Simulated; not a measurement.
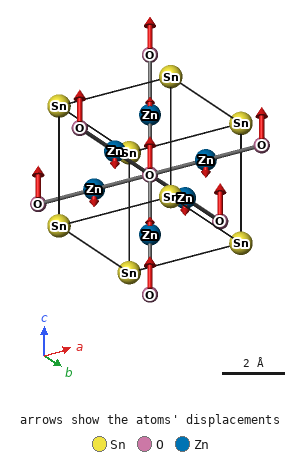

The lowest optical mode of a crystal of Zn$_{3}$SnO (a generated structure) at a fixed volume, space group Pm-3m (No. 221), at the zone centre. The red arrows are the displacements of the atoms (eigenvector over the root of the mass), of arbitrary overall length and sign. Style: ball-and-stick. Shown: the cell of the calculation, from a free direction.

All numbers below come from an electronic-structure code, DFT PBE+D3(BJ), scalar-relativistic, plane waves, PAW.

The input:
```yaml
crystal:
  lattice:
    - [4.2935, 0.0, 0.0]
    - [0.0, 4.2935, 0.0]
    - [0.0, 0.0, 4.2935]
  atoms:
    - { symbol: Sn, position: [0.0, 0.0, 0.0] }
    - { symbol: O, position: [0.5, 0.5, 0.5] }
    - { symbol: Zn, position: [0.5, 0.5, 0.0] }
    - { symbol: Zn, position: [0.5, 0.0, 0.5] }
    - { symbol: Zn, position: [0.0, 0.5, 0.5] }
basis:
  ecutwfc: 420
kpoints:
  mp_grid: { grid: [8, 8, 8] }
hamiltonian:
  xc: pbe
  dispersion: d3bj
scf:
  occupations: { method: fermi_dirac, width: 0.15 }
output:
  eigenvalues: true
phonons:
  method: dfpt
  eigenvectors: true
```

Launched with:
```bash
dft run input.yaml --threads 2 --pin off --max-ram 7168MiB --backend cpu --events-out ev --progress --plain --runs-dir out
```

The frequencies depend somewhat on the k-mesh and the smearing.

Question: Is the structure stable against all modes at this point?

Answer: No. This is the T₁u mode (triply degenerate; one member of the set is drawn) at 131i cm⁻¹, the lowest optical level, infrared-active by symmetry. The Sn atoms hardly move; the kinetic energy is shared as Zn 54 %, O 46 %. In this calculation the crystal has no gap, so free carriers would screen its infrared response. The frequency is imaginary, so the structure is unstable against this distortion. Freezing in the drawn pattern lowers the space group from Pm-3m to P4mm (No. 99). In all, 2 levels are unstable: T₁u 131i cm⁻¹, T₂u 58i cm⁻¹.

The PBE+D3(BJ) phonon run behind this took 64 s on 2 threads of Intel Xeon Platinum 8488C (Sapphire Rapids), with a peak memory of 1.6 GiB. The host was shared with other jobs. The program was a development build.
